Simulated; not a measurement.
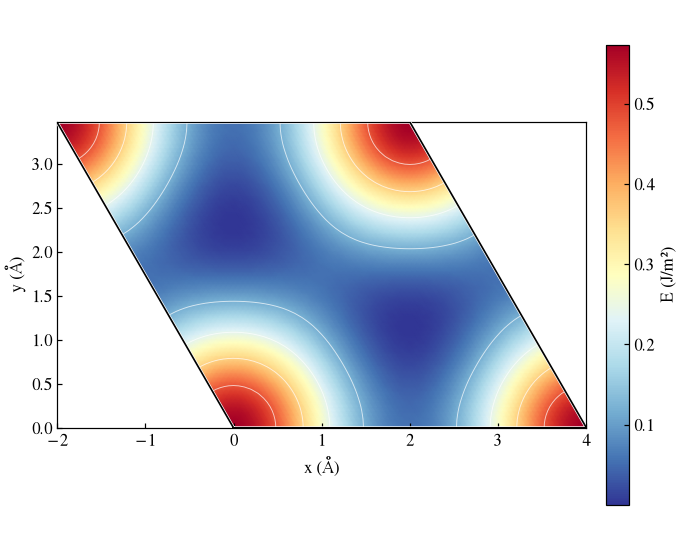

A bilayer of two BeTe sheets of the honeycomb type (4 atoms in the cell). The upper layer of a bilayer is slid over the lower one; relaxed at each slide: nothing; the origin of the map has Be3 above Be1; the distance between the facing planes is held at 3.46 Å. Places are given modulo a cell vector. The map is drawn in real space over the plane of the slide. Grid: 9 × 9 points; 12 points were computed and 69 follow by symmetry. Energies: J/m², counted from the lowest grid point. At a held distance the lowest stacking need not be the one that binds best once the distance relaxes. Computed with DFT PBE+D3(BJ), scalar-relativistic, plane waves, PAW. Settings: cutoff 420 eV, k-mesh 9×9×1, gaussian smearing 0.05 eV, no spin polarisation.

The picture shows a smooth colour map with a few white contour lines, the outline of one cell of the plane. Between grid points the surface is interpolated.

The lowest grid point is at (3/9, 6/9) of the cell vectors; the map holds 2 wells of about this depth. No other kind of well shows on this grid. The highest grid point, (0/9, 0/9) of the cell vectors, lies 0.573 J/m² above the lowest. On the interpolated surface the easiest way out of the lowest well to a well of about the same depth near (6/9, 3/9) of the cell vectors passes a barrier of about 0.054 J/m². Facing atoms of the upper layer at the lowest point: Be above Te, Te above a hollow; at the highest: Be above Be, Te above Te.

The upper layer is now turned by 180 degrees about the normal; all else is set up alike.

> What will the new map look like?

The lowest place stays at (3/9, 6/9) of the cell vectors. The span from the lowest to the highest grid point shrinks from 0.573 to 0.539 J/m². The easiest pass out of the lowest well goes from about 0.054 to about 0.086 J/m² on the interpolated surfaces. Higher wells of the new map: (0/9, 0/9) of the cell vectors, 0.057 J/m² up (that grid point lay 0.573 J/m² up before). In the new map: facing atoms of the upper layer at the lowest point: Be above Te, Te above Be; at the highest: Be above a hollow, Te above Te.

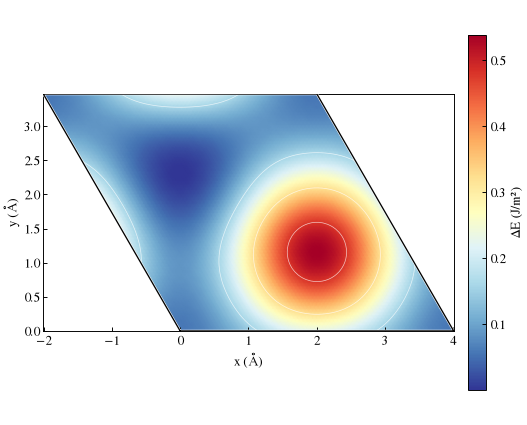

The map after the change, on a colour scale of its own. The picture shows a smooth colour map with a few white contour lines, the outline of one cell of the plane. Between grid points the surface is interpolated.

Of two timed runs behind this (inputs of 4 atoms), the shorter took 1.8 min of wall time and the longer 7.5 min, on one thread of AMD EPYC 7R43 (Zen 3) or Intel Xeon 6975P-C (Granite Rapids). Launch command: `dft run input.yaml --threads 1 --pin off --max-ram 3072MiB --backend cpu --events-out ev --progress --plain --runs-dir out`. The hosts were shared, so the times are rough. The program was a development build.
